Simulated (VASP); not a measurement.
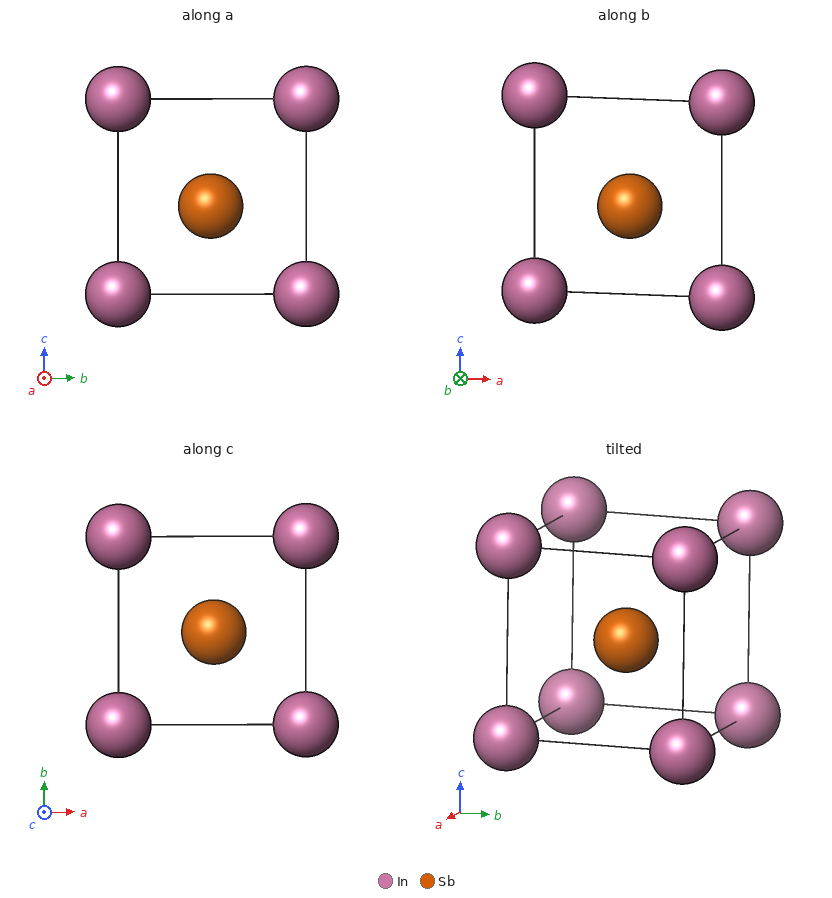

Spheres-only drawing of the structure, looking along the a axis, along the b axis, along the c axis and slightly off an axis. The edges of the unit cell are marked.

Lattice parameters: a = 3.728 Å, b = 3.745 Å, c = 3.884 Å, α = 89.94°, β = 92.17°, γ = 89.80°. Put a along x and b in the xy plane.

**Write down what is shown as a POSCAR file, with free fractional coordinates to two decimals.**

```
In Sb
1.0
     3.728    0.000    0.000
     0.013    3.744    0.000
    -0.147    0.004    3.881
In Sb
1 1
Direct
  0.00 0.00 0.00
  0.51 0.49 0.45
```

Starting structure: a structure type filled with these elements by a generator (whether the compound takes this form wasn't checked). Earlier steps of the study may have refined or changed the cell and positions. A calculation with VASP used it as input.

The LDA single point behind this (2 atoms in its input) took 66 s (wall time) on one MPI rank of Intel Xeon Platinum 8488C. Command: `mpirun -np 1 vasp_std`. The host was shared, so the time is rough.
